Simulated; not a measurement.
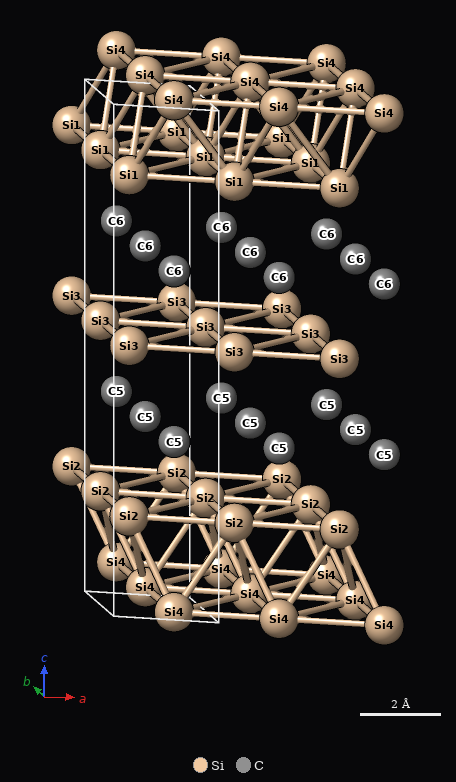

**Figure 1.** The structure (ball-and-stick view of the cell of the calculation, repeated 3 × 3 × 1, seen slightly off an axis; atoms are numbered from 1 in the order of the input). An atom can appear more than once, as a periodic image.

# What a change does: single-point calculation on Si2C

System: Si2C (P-6m2, 6 atoms in the cell).
Method of the first run: DFT PBE, scalar-relativistic, plane waves, PAW, no spin polarisation.

The structure was made by a generator, so it may or may not be a known phase. Text and figures count atoms from 1; the logs count them from 0 in places.

### Input, the first run
```yaml
crystal:
  lattice:
    - [2.73950667, 0.0, 0.0]
    - [-1.36975333, 2.37248237, 0.0]
    - [0.0, 0.0, 13.29537342]
  atoms:
    - { symbol: Si, position: [0.33333333, 0.66666667, 0.83333333] }
    - { symbol: Si, position: [0.33333333, 0.66666667, 0.16666667] }
    - { symbol: Si, position: [0.33333333, 0.66666667, 0.5] }
    - { symbol: Si, position: [0.66666667, 0.33333333, 0.0] }
    - { symbol: C, position: [0.66666667, 0.33333333, 0.33333333] }
    - { symbol: C, position: [0.66666667, 0.33333333, 0.66666667] }
basis:
  ecutwfc: 420
kpoints:
  mp_grid: { grid: [6, 6, 2] }
hamiltonian:
  xc: pbe
scf:
  occupations: { method: gaussian, width: 0.1 }
  lower_state_search: "off"
output:
  forces: true
  stress: true
  eigenvalues: true
```

Launched with:
```bash
dft run input.yaml --threads 1 --pin off --max-ram 2560MiB --backend cpu --events-out ev --progress --plain --runs-dir out
```

Hardware: 1 thread of Intel Xeon @ 2.50GHz (Skylake/Cascade Lake), 189 GiB of memory available, shared host.

### Output, shortened to warnings, some set-up lines, iterations and results (the first run)
```
Basis set: ecut = 420 eV, 1695 PW (Γ), exchange–correlation on 40×40×180 points (8 copies of the dense FFT grid, shifted against one another)
Symmetry: 12 space group operations
k-points: 14 of 72 (time reversal used)
Initial density: superposition of atomic densities (neutral atoms: chi_scale 0, normalization atom), corrected by the library's trained network
[...]
SCF iter   1: F=—  HF=-3033.075434 eV  |F-HF|=—  |Δ(HF+E_count)|=         —  Δρ=4.42e-3  dr2=6.64e-2  ethr=1.77e-3  ⟨swp⟩=6.4  Hψ=3272  notcnv=0  defer=9
SCF iter   2: F=—  HF=-3033.075974 eV  |F-HF|=—  |Δ(HF+E_count)|=   5.39e-4  Δρ=3.01e-3  dr2=4.42e-2  ethr=2.76e-4  ⟨swp⟩=1.0  Hψ=448  notcnv=0  defer=10
SCF iter   3: F=—  HF=-3033.074362 eV  |F-HF|=—  |Δ(HF+E_count)|=   1.61e-3  Δρ=1.02e-3  dr2=5.36e-3  ethr=1.84e-4  ⟨swp⟩=1.0  Hψ=250  notcnv=0  defer=10
SCF iter   4: F=—  HF=-3033.074146 eV  |F-HF|=—  |Δ(HF+E_count)|=   2.16e-4  Δρ=6.24e-4  dr2=2.05e-3  ethr=2.23e-5  ⟨swp⟩=2.0  Hψ=326  notcnv=0  defer=10
SCF iter   5: F=—  HF=-3033.073838 eV  |F-HF|=—  |Δ(HF+E_count)|=   3.08e-4  Δρ=9.25e-5  dr2=1.27e-5  ethr=8.53e-6  ⟨swp⟩=2.1  Hψ=316  notcnv=0  defer=10
SCF iter   6: F=—  HF=-3033.073900 eV  |F-HF|=—  |Δ(HF+E_count)|=   6.15e-5  Δρ=3.60e-5  dr2=2.37e-6  ethr=5.30e-8  ⟨swp⟩=2.2  Hψ=375  notcnv=0  defer=10
SCF iter   7: F=—  HF=-3033.073900 eV  |F-HF|=—  |Δ(HF+E_count)|=   6.50e-7  Δρ=9.59e-6  dr2=6.39e-7  ethr=9.87e-9  ⟨swp⟩=1.3  Hψ=261  notcnv=0  defer=10
SCF iter   8: F=-3033.073900 eV  HF=-3033.073900 eV  |F-HF|=4.03e-8  |Δ(HF+E_count)|=   7.95e-9  Δρ=3.34e-6  dr2=4.95e-8  ethr=4.17e-10  ⟨swp⟩=7.6  Hψ=1680  notcnv=0
SCF 1 converged in 8 iterations: F = -3033.073900 eV  dr2 = 4.95e-8
SCF converged after 8 iterations
Free energy (F): -3033.073900 eV
Harris-Foulkes:  -3033.073900 eV  (|F-HF|=4.03e-8)
Internal energy: -3033.056660 eV  (E = F + TS)
E sigma→0 (E₀):  -3033.065280 eV
Entropy (-TS):   -0.017240 eV (-2.873 meV/atom)
Fermi energy:    7.922885 eV
--- Per-component energies (eV) ---
  E_band       = 62.807836
  E_kinetic    = 301.291843
  E_local      = -154.979543  (includes V_loc(G=0)·N_el)
  E_nonlocal   = 157.130664
  E_hartree    = 34.473678
  E_xc         = -308.561963
  E_vxc        = -294.830815  (∫ρ·V_xc dr)
  E_paw        = -2241.933777  (= ΣΔE_a)
  E_vpaw       = -14.751726  (= ΣTr[D̂ρ^β])
  E_aug_tail   = 0.000031  (compensation charges beyond the density's cutoff)
  E_ewald      = -820.477593
  E_smearing   = -0.017240  (= −TS)
  E_closure    = 0.000000  (closes the sum)
  Σ components = -3033.073900   (vs F -3033.073900, Δ=0.00e0)
--- Forces (eV/Å), atoms counted from 1 ---
  atom   1  Si     0.00000000     0.00000000    -1.49254705
  atom   2  Si     0.00000000     0.00000000     1.49254705
  atom   3  Si     0.00000000     0.00000000     0.00000000
  atom   4  Si    -0.00000000     0.00000000     0.00000000
  atom   5  C     -0.00000000    -0.00000000    -0.16891987
  atom   6  C     -0.00000000    -0.00000000     0.16891987
  max |Σ_I F_I| component: 1.94e-16 eV/Å
--- Stress (GPa, compression-positive) ---
      -10.104844       0.000000       0.000000
        0.000000     -10.104844       0.000000
        0.000000       0.000000     -21.059731
  P = ⅓ Tr σ = -13.7565 GPa (-137.565 kbar)
```

For the second run the input was changed thus:
```diff
-    - { symbol: C, position: [0.66666667, 0.33333333, 0.33333333] }
-    - { symbol: C, position: [0.66666667, 0.33333333, 0.66666667] }
+    - { symbol: C, position: [0.66666667, 0.33333333, 0.33333333], spin: 1.0 }
+    - { symbol: C, position: [0.66666667, 0.33333333, 0.66666667], spin: 1.0 }
+  populations: true
+magnetization:
+  spin_polarized: true
```

Predict how the results change.

The energy is the same within 0.01 meV per atom. With spin allowed, the absolute moment of the cell comes to 0.00 μB. The SCF takes 25 iterations against 8. On the same kind of shared host the second run took about 4.6 times as long. The two runs start from different initial densities, which also moves the count.

### Output, shortened to warnings, some set-up lines, iterations and results (the second run)
```
WARN: the starting moments were not kept: the SCF closed with an absolute magnetisation of 5.6e-6 μB, where they sum to 2 μB in size (2 sites). That is at most 0.1 of that sum. Measured as dr2_m measures the in/out step, that magnetisation stands 1.8e-12 eV from none, at or under the dr2_threshold of 1.0e-7 eV: it is no larger than a step whose dr2_m would equal this threshold. The system may …
Basis set: ecut = 420 eV, 1695 PW (Γ), exchange–correlation on 40×40×180 points (8 copies of the dense FFT grid, shifted against one another)
Symmetry: 12 space group operations
k-points: 14 of 72 (time reversal used)
Initial density: superposition of atomic densities (chi_scale 0.1, normalization cell, long waves 53 % of neutral atoms (reshape's long-wave potential 1.53 eV rms, cloud 1.87 Å wide))
[...]
SCF iter   1: F=—  HF=-3034.354956 eV  |F-HF|=—  |Δ(HF+E_count)|=         —  Δρ=3.88e-2 (↑3.88e-2 ↓1.83e-2)  dr2=4.23e1  dr2_m=2.04e-1  M=0.910 μB ∫|m|=0.949 μB  β_m=0.30  …
SCF iter   2: F=—  HF=-3033.348738 eV  |F-HF|=—  |Δ(HF+E_count)|=    1.01e0  Δρ=1.90e-2 (↑1.90e-2 ↓1.26e-2)  dr2=1.17e1  dr2_m=7.42e-2  M=1.022 μB ∫|m|=1.044 μB  β_m=0.30  …
SCF iter   3: F=—  HF=-3033.262911 eV  |F-HF|=—  |Δ(HF+E_count)|=   8.58e-2  Δρ=1.92e-2 (↑1.25e-2 ↓1.92e-2)  dr2=8.57e0  dr2_m=1.17e-1  M=0.401 μB ∫|m|=0.773 μB  β_m=0.30  …
SCF iter   4: F=—  HF=-3033.033031 eV  |F-HF|=—  |Δ(HF+E_count)|=   2.30e-1  Δρ=9.63e-3 (↑9.63e-3 ↓8.72e-3)  dr2=1.11e0  dr2_m=4.88e-2  M=0.624 μB ∫|m|=0.709 μB  β_m=0.30  …
SCF iter   5: F=—  HF=-3033.008571 eV  |F-HF|=—  |Δ(HF+E_count)|=   2.45e-2  Δρ=8.53e-3 (↑8.53e-3 ↓6.52e-3)  dr2=1.36e-1  dr2_m=4.08e-2  M=0.503 μB ∫|m|=0.604 μB  β_m=0.30  …
[... 16 lines ...]
SCF iter  22: F=-3033.073900 eV  HF=-3033.073900 eV  |F-HF|=4.70e-8  |Δ(HF+E_count)|=   3.82e-9  Δρ=1.45e-6 (↑1.45e-6 ↓1.33e-6)  dr2=4.95e-8  dr2_m=9.73e-10  M=-0.000 μB …
SCF iter  23: F=-3033.073900 eV  HF=-3033.073900 eV  |F-HF|=2.27e-9  |Δ(HF+E_count)|=  4.98e-10  Δρ=4.68e-7 (↑4.41e-7 ↓4.68e-7)  dr2=2.55e-9  dr2_m=1.31e-10  M=-0.000 μB …
SCF iter  24: F=-3033.073900 eV  HF=-3033.073900 eV  |F-HF|=1.34e-10  |Δ(HF+E_count)|=  1.36e-10  Δρ=2.79e-7 (↑2.79e-7 ↓2.13e-7)  dr2=2.48e-10  dr2_m=4.03e-11  M=-0.000 μB …
SCF iter  25: F=-3033.073900 eV  HF=-3033.073900 eV  |F-HF|=1.18e-11  |Δ(HF+E_count)|=  9.91e-11  Δρ=1.09e-7 (↑1.09e-7 ↓7.32e-8)  dr2=5.22e-12  dr2_m=6.18e-12  M=-0.000 μB …
SCF 1 converged in 25 iterations: F = -3033.073900 eV  dr2 = 5.22e-12
SCF converged after 25 iterations
Magnetization: -0.0000 μB (12.0000 up, 12.0000 down)
Absolute magnetization: 0.0000 μB (∫|ρ↑−ρ↓|, with the PAW one-centre terms)
Spin contamination: 0.0000 ħ² per cell (⟨S²⟩ above its minimum at these occupations)
Per-site moments (μB) at R_I (Å): [(8.331834601274135e-8, 1.1230175225874393), (8.331834603128644e-8, 1.1230175225874393), (1.1405311371519177e-7, 1.1230175672261036), (-9.620411986327961e-8, 1.1230175672261034), (-1.540068122423314e-7, 1.1230175225874393), (-1.5400681222460226e-7, …
Free energy (F): -3033.073900 eV
Harris-Foulkes:  -3033.073900 eV  (|F-HF|=1.18e-11)
Internal energy: -3033.056661 eV  (E = F + TS)
E sigma→0 (E₀):  -3033.065281 eV
Entropy (-TS):   -0.017239 eV (-2.873 meV/atom)
Fermi energy:    7.922888 eV
--- Per-component energies (eV) ---
  E_band       = 62.807948
  E_kinetic    = 301.291887
  E_local      = -154.979713  (includes V_loc(G=0)·N_el)
  E_nonlocal   = 157.130631
  E_hartree    = 34.473837
  E_xc         = -308.561959
  E_vxc        = -294.830811  (∫ρ·V_xc dr)
  E_paw        = -2241.933782  (= ΣΔE_a)
  E_vpaw       = -14.751746  (= ΣTr[D̂ρ^β])
  E_aug_tail   = 0.000031  (compensation charges beyond the density's cutoff)
  E_ewald      = -820.477593
  E_smearing   = -0.017239  (= −TS)
  E_closure    = -0.000000  (closes the sum)
  Σ components = -3033.073900   (vs F -3033.073900, Δ=0.00e0)
--- Forces (eV/Å), atoms counted from 1 ---
  atom   1  Si     0.00000000     0.00000000    -1.49260483
  atom   2  Si     0.00000000     0.00000000     1.49260483
  atom   3  Si     0.00000000     0.00000000     0.00000000
  atom   4  Si    -0.00000000    -0.00000000     0.00000000
  atom   5  C     -0.00000000     0.00000000    -0.16897807
  atom   6  C     -0.00000000     0.00000000     0.16897807
  max |Σ_I F_I| component: 2.22e-16 eV/Å
--- Stress (GPa, compression-positive) ---
      -10.104716       0.000000       0.000000
        0.000000     -10.104716       0.000000
        0.000000       0.000000     -21.059809
  P = ⅓ Tr σ = -13.7564 GPa (-137.564 kbar)
--- Löwdin populations: 6 sites ---
  site symbol       q [e]    m [muB]
     0     Si      3.7318     0.0000
     1     Si      3.7318     0.0000
     2     Si      3.5938     0.0000
     3     Si      3.9209    -0.0000
     4      C      4.3167    -0.0000
     5      C      4.3167    -0.0000
  spilling = 0.016178 (of n_electrons = 24.000000)
```

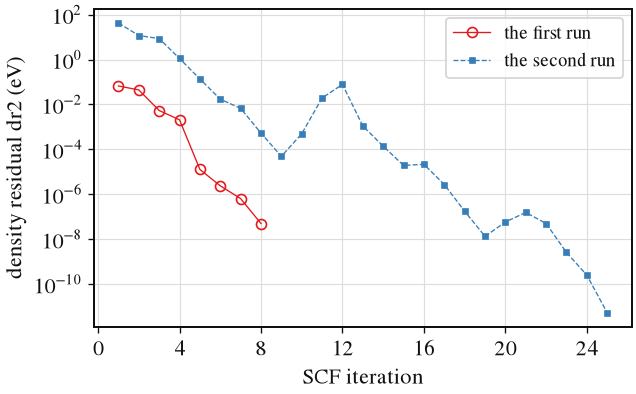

**Figure 2.** Convergence of the two runs: density residual dr2 against the SCF iteration. The first run takes 8 iterations in all, and the second run takes 25.

### The two runs side by side

```csv
quantity,the first run,the second run
outcome,converged,converged
free energy per atom (eV),−505.5123,−505.5123
"energy per atom, smearing taken to zero (eV)",−505.5109,−505.5109
gap on the mesh (eV),0.00,0.00
pressure (GPa),−13.76,−13.76
largest force (eV/Å),1.493,1.493
SCF iterations,8,25
irreducible k-points,14,14
plane waves at Γ,1695,1695
net moment of the cell (μB),–,0.00
absolute moment of the cell (μB),–,0.00
wall time (shared host),5.1 s,23 s
```

For the second run: Warnings: starting moments were lost or changed.
